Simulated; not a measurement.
This input was run:

```
crystal:
  lattice:
    - [0.0, 2.601517937, 2.601517937]
    - [2.6496460189, 0.0, 2.601517937]
    - [2.6496460189, 2.601517937, 0.0]
  atoms:
    - { symbol: Mg, position: [0.0, 0.0, 0.0] }
    - { symbol: S, position: [0.5, 0.5, 0.5] }
kpoints:
  mp_grid: { grid: [8, 8, 8] }
  band_path:
    path:
      - [0.0, 0.0, 0.0]
      - [0.5, 0.0, 0.5]
      - [0.625, 0.25, 0.625]
      - [0.375, 0.375, 0.75]
      - [0.5, 0.5, 0.5]
      - [0.5, 0.25, 0.75]
    npoints: 1
hamiltonian:
  xc: pbe
scf:
  occupations: { method: fermi_dirac, width: 0.02 }
  n_extra_bands: 4
output:
  forces: true
  stress: true
  eigenvalues: true
```

Run as:
```bash
dft run input.yaml --threads 4 --pin off --max-ram 3686MiB --backend cpu --events-out ev --progress --plain --runs-dir out
```

What does the calculation give for the electronic structure?

There is a gap; over the k points computed it is 2.67 eV (indirect; the smallest direct gap is 3.53 eV). The upper group of valence states starts about 4.8 eV under the valence-band top (which lies at −1.3 eV on this axis), with a gap beneath it; it holds about 6 electrons a cell.

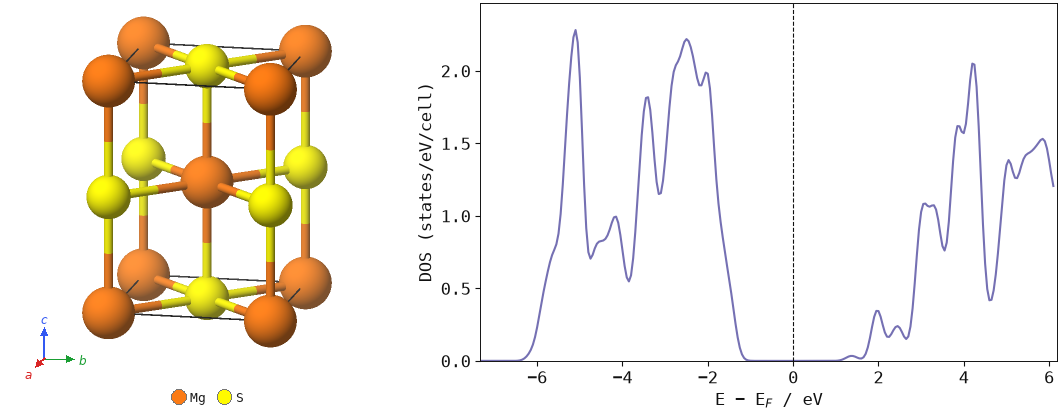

Density of states, beside the structure. Energies are counted from the Fermi level. The curve is built from the levels of the k mesh with Gaussians 0.3 eV wide, which also blur the band edges.

Run time: the PBE single point behind this (2 atoms in its input) needed 0.65 s of wall time on 4 threads (processor not recorded). The program was a development build.
